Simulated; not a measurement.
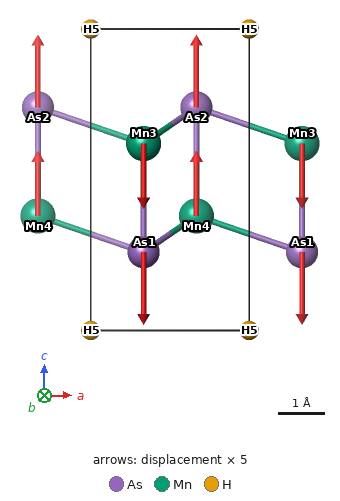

A relaxation of solid Mn$_{2}$As$_{2}$H (a generated structure, set up in P-3m1). The starting structure is drawn; red arrows show the displacements (the part carried along by the change of the cell is left out), 5 times their true length.

A ball-and-stick model of the cell of the calculation, reduced to other axes, seen along the b axis. Lengths and directions refer to the drawn axes.

Method: DFT, PAW plane waves, PBE.

The input:
```yaml
crystal:
  lattice:
    - [1.991577, 3.44951, 0.0]
    - [-1.991577, 3.44951, 0.0]
    - [0.0, 0.0, 6.563817]
  atoms:
    - { symbol: As, position: [0.3333, 0.3334, 0.26] }
    - { symbol: As, position: [0.6667, 0.6666, 0.74] }
    - { symbol: Mn, position: [0.3333, 0.3334, 0.62] }
    - { symbol: Mn, position: [0.6667, 0.6666, 0.38] }
    - { symbol: H, position: [0.0, 0.0, 0.0] }
  symmetry: { tolerance: 0.0003 }
kpoints:
  mp_grid: { grid: [5, 5, 3], shift: [0, 0, 0] }
magnetization:
  spin_polarized: false
scf:
  occupations: { method: fermi_dirac, width: 0.1255 }
hamiltonian:
  pseudopotentials: { kind: paw }
  xc: pbe
basis:
  ecutwfc: 420
output:
  forces: true
  stress: true
  eigenvalues: true
relax:
  max_steps: 40
  cell: {}
```

Run as
```bash
dft run input.yaml --threads 1 --pin off --max-ram 2560MiB --backend cpu --events-out ev --progress --plain --runs-dir out
```

### Describe the change and its energy.

The largest moves relative to the cell, 0.32 Å, are those of As1 and As2. As1 goes along −c. Largest moves by element: As 0.32 Å, Mn 0.28 Å. H stays in place. The volume changes by −23.0 %, with a = b 3.983 → 3.388 Å (−14.9 %), c 6.564 → 6.991 Å (+6.5 %). Among the contacts that change: Mn3–Mn4 2.787 → 2.248 Å, As1–Mn3 2.363 → 2.550 Å. New near contacts form: Mn3–Mn4 (2.79 → 2.25 Å). Among the angles between lasting bonds that change: As2–Mn3–As2 110.0° → 88.4°, Mn4–As1–Mn4 110.0° → 88.4°, As1–Mn3–As2 108.9° → 126.4°. The space group stays P-3m1 (No. 164). Over 8 accepted moves (11 points after the start) the energy falls by 308 meV per atom. The largest force component goes from 0.4 to 0.00043 eV/Å. Pressure: −9.63 GPa at the start and 0.01 GPa at the end. The line search rejected the trial step at point 7 of the run, counted from 0. The SCF was repeated twice at an unchanged geometry on a basis and grid sized afresh for the cell, which shifted the energy by 0.6 meV per atom at most.

The run behind this (5 atoms in its input) took 30 s (wall time) on one thread (processor not recorded). The program was a development build.
